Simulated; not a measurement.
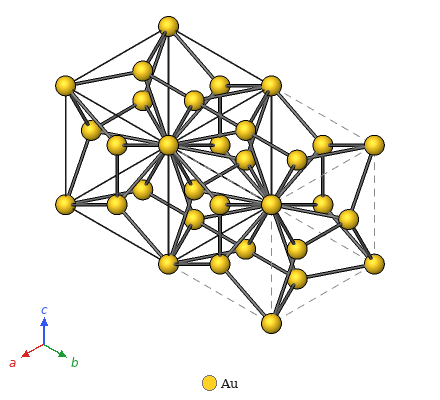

The structure, seen along [111]; the drawing may span several cells.

Given this structure, the geometry relaxed with the program, DFT r2SCAN, scalar-relativistic, plane waves, PAW; the starting structure was generated, so it need not be a known form of this composition, written in its standard cell:

```
Au
1.0
     5.25809    0.00000    0.00000
     0.00000    5.25809    0.00000
     0.00000    0.00000    5.25809
Au
8
Direct
  0.50000 0.50000 0.50000
  0.00000 0.00000 0.00000
  0.25000 0.00000 0.50000
  0.50000 0.25000 0.00000
  0.50000 0.75000 0.00000
  0.75000 0.00000 0.50000
  0.00000 0.50000 0.75000
  0.00000 0.50000 0.25000
```

Predict the [111] zone-axis pattern (300 kV, kinematic, B = 1 Å²).

Answer. The spots form a hexagonal net with both shortest vectors at d = 3.72 Å, 60.0° apart. They are -1 0 1 (itself too weak to see) and 0 -1 1 (itself too weak to see). The pattern has symmetry 6mm. Reflections such as 0 1 -1, 1 -1 0, 1 0 -1 are allowed by the space group alone, but for these atoms absent or too weak to see.

Strongest reflections with d > 1.14 Å, one of each family (|F|² from tabulated Gaussian fits of the electron scattering factors, times a small damping for the curvature of the Ewald sphere):

```json
{"hkl": "2 -1 -1", "d (Å)": "2.147", "I (strongest = 100)": "100"}
{"hkl": "3 -1 -2", "d (Å)": "1.405", "I (strongest = 100)": "42"}
```

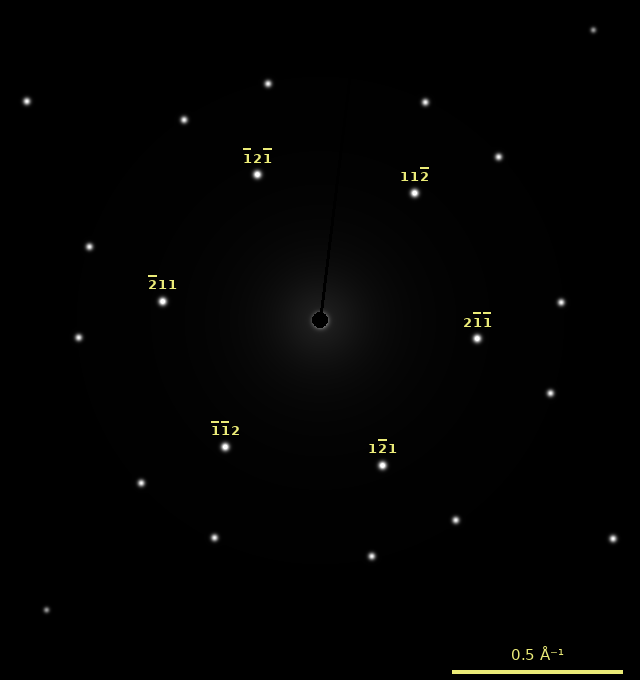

Calculated pattern, seen from the source side with [111] pointing towards the source.

Run time: the r2SCAN cell relaxation behind this (8 atoms in its input) took 2.1 min on one thread (processor not recorded). The program was a development build.
